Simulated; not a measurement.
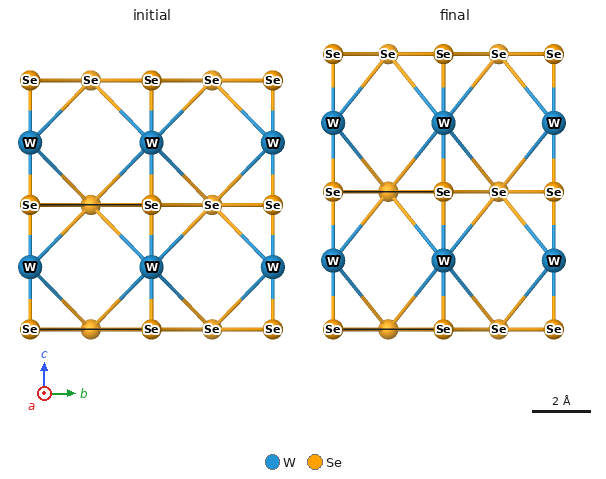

The structure of a crystal of WSe2 (a generated structure, set up in P4/mmm) (coarse preliminary run) before (left) and after (right) a relaxation, at one scale.

The picture is a ball-and-stick view of the cell of the calculation, repeated 1 × 2 × 2 with one cell outlined, seen along the a axis.

Theory: DFT PBE, scalar-relativistic, plane waves, PAW.

Input
```yaml
crystal:
  lattice:
    - [4.20621311, 0.0, 0.0]
    - [0.0, 4.20621311, 0.0]
    - [0.0, 0.0, 4.31523116]
  atoms:
    - { symbol: W, position: [0.0, 0.0, 0.5] }
    - { symbol: Se, position: [0.0, 0.0, 0.0] }
    - { symbol: Se, position: [0.5, 0.5, 0.0] }
basis:
  ecutwfc: 420
kpoints:
  mp_grid: { grid: [4, 4, 4] }
hamiltonian:
  xc: pbe
scf:
  occupations: { method: gaussian, width: 0.1 }
  lower_state_search: "off"
output:
  forces: true
  stress: true
  eigenvalues: true
relax:
  adjacent_minimum: "off"
  f_tol: 0.04
  max_steps: 70
  cell: { stress_tol: 0.4 }
```

Launched with:
```bash
dft run input.yaml --threads 1 --pin off --max-ram 2560MiB --backend cpu --events-out ev --progress --plain --runs-dir out
```

**Summarise the run.**

The atoms keep their places relative to the cell (all moves are under 0.005 Å). The drawn cell changes as follows: a = b 4.206 → 3.825 Å (−9.1 %), c 4.315 → 4.771 Å (+10.6 %); the volume changes by −8.6 %. Near-neighbour distances that change, for instance: Se2–Se3 2.974 → 2.705 Å, W1–Se2 2.158 → 2.386 Å, W1–Se3 3.674 → 3.606 Å. The space group stays P4/mmm (No. 123). Over 5 accepted moves (6 points after the start) the energy falls by 1.104 eV per cell of the calculation. All forces vanish by symmetry, so only the cell relaxes. Pressure: 11.68 GPa at the start and −0.10 GPa at the end. At 1 point the geometry stayed and the basis and grid were re-selected for the new cell (energy shift of 0.4 meV per cell of the calculation at most each time).

Limits of the set-up: the k-point mesh may be coarse for a cell with partly filled bands.

The PBE cell relaxation behind this (3 atoms in its input) took 12 s on one thread of AMD EPYC 7R43 (Zen 3), with a peak memory of 0.42 GiB. The host was shared with other jobs. The program was a development build.
